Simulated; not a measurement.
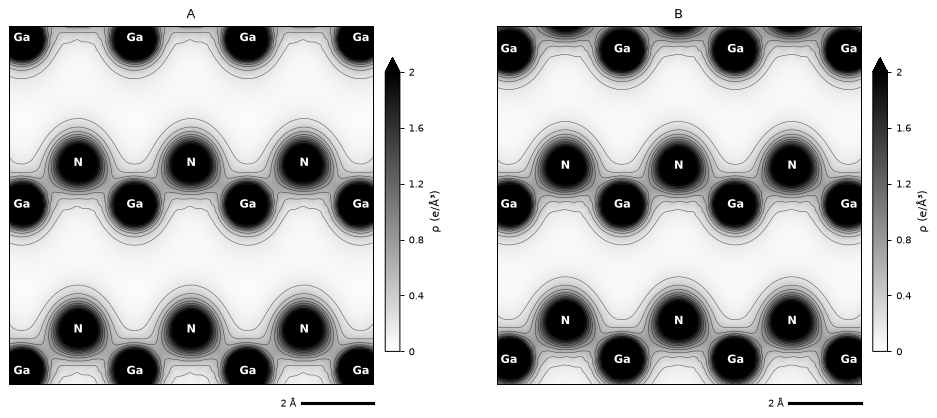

GaN. The valence charge density (pseudo) of two cells that differ in size and shape, on the (011̄) plane of each (indices in the axes of the calculation cell), at one length scale and on one colour scale: A has 11.7 Å³ an atom and B 11.0.

These are results of DFT, HSE06, plane waves, PAW, not measurements.

The larger cell:

```
Ga N
1.0
     0.00000    2.33891    2.14674
     2.33891    0.00000    2.14674
     2.33891    2.33891    0.00000
Ga N
1 1
Direct
  0.00000 0.00000 0.00000
  0.25000 0.25000 0.25000
```

The smaller cell: a = 3.183 Å, b = 3.183 Å, c = 3.085 Å, α = 61.02°, β = 61.02°, γ = 57.97°.

Question: What changes from the larger cell to the smaller?

Answer: From the larger cell to the smaller, Ga–N goes from 1.97 to 1.93 Å, and the density at its midpoint from 0.71 to 0.77 e/Å³; the pressure goes from −6 to 6 GPa; the Kohn–Sham gap goes from 2.5 eV to 3.1 eV.

Timing: of two timed runs behind this (HSE06 single point; inputs of 2 atoms), the shorter took 42 s of wall time and the longer 65 s, on one NVIDIA H100 GPU, with 2 threads of AMD EPYC 7R13 (Zen 3). The hosts were shared, and the program was a development build.
